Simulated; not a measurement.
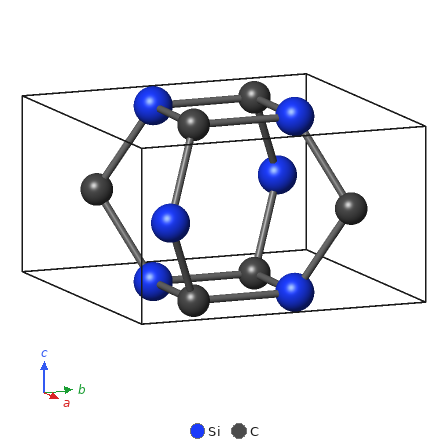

System: SiC, space group P4_2/mnm (No. 136) (cell built by us, not taken from a database). The picture shows the cell.

Input file:
```
crystal:
  lattice:
    - [5.3231719353, 0.0, 0.0]
    - [0.0, 5.3231719353, 0.0]
    - [0.0, 0.0, 3.092815174]
  atoms:
    - { symbol: Si, position: [0.6756040214, 0.6756040214, 0.0] }
    - { symbol: Si, position: [0.8243959786, 0.1756040214, 0.5] }
    - { symbol: Si, position: [0.3243959786, 0.3243959786, 0.0] }
    - { symbol: Si, position: [0.1756040214, 0.8243959786, 0.5] }
    - { symbol: C, position: [0.8154341951, 0.8154341951, 0.5] }
    - { symbol: C, position: [0.6845658049, 0.3154341951, 0.0] }
    - { symbol: C, position: [0.1845658049, 0.1845658049, 0.5] }
    - { symbol: C, position: [0.3154341951, 0.6845658049, 0.0] }
basis:
  ecutwfc: 420
kpoints:
  mp_grid: { grid: [6, 6, 10] }
hamiltonian:
  xc: pbe
scf:
  occupations: { method: fixed }
output:
  eigenvalues: true
phonons:
  method: dfpt
  dielectric: true
  rigid_motions: translations
  eigenvectors: true
  qmesh: [1, 1, 2]
  temperatures: { t_max: 1000, t_step: 100 }
  qpath:
    path:
      - [[0.0, 0.0, 0.0], [0.0, 0.5, 0.0], [0.5, 0.5, 0.0], [0.0, 0.0, 0.0], [0.0, 0.0, 0.5], [0.0, 0.5, 0.5], [0.5, 0.5, 0.5], [0.0, 0.0, 0.5]]
      - [[0.0, 0.5, 0.0], [0.0, 0.5, 0.5]]
      - [[0.5, 0.5, 0.0], [0.5, 0.5, 0.5]]
    npoints: 8
```

Launched with:
```bash
dft run input.yaml --threads 1 --pin off --max-ram 2560MiB --backend cpu --events-out ev --progress --plain --runs-dir out
```

Computed with an electronic-structure code: harmonic phonon frequencies at the irreducible points of a q mesh with atoms at rest in the given cell, q in fractions of the reciprocal cell vectors, no long-range term at q = 0, imaginary frequencies are negative, the first points where there are many; plane waves with PAW datasets. Level: PBE, no spin polarisation.

- wave cutoff: 420 eV
- k mesh: 6×6×10
- occupations: fixed
- pressure: 0 GPa
- phonon method: linear response
- q mesh: 1×1×2

What does the calculation give for the phonon frequencies at several wave vectors (in fractions of the reciprocal vectors of the given cell)?

No frequency is imaginary, so the structure is stable to these displacements at the wave vectors computed. The highest mode among the wave vectors computed lies at 894.6 cm⁻¹, at (0 0 −0.5) (at the zone centre itself the field of polar modes is left out).

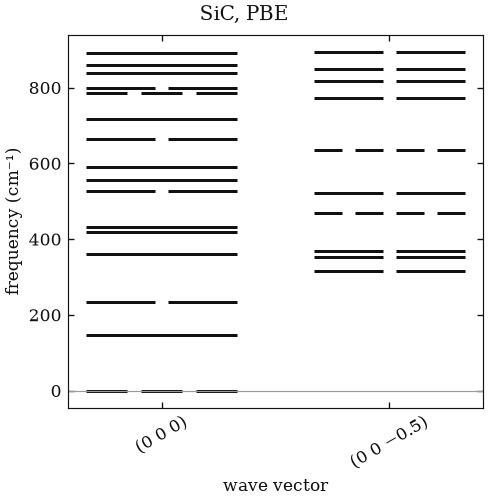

Imaginary frequencies are drawn as negative.

The PBE phonon run behind this took 6.1 min (wall time) on one thread of Arm Neoverse V2, with a peak memory of 1.7 GiB. The host was shared, so the time is rough. The program was a development build.
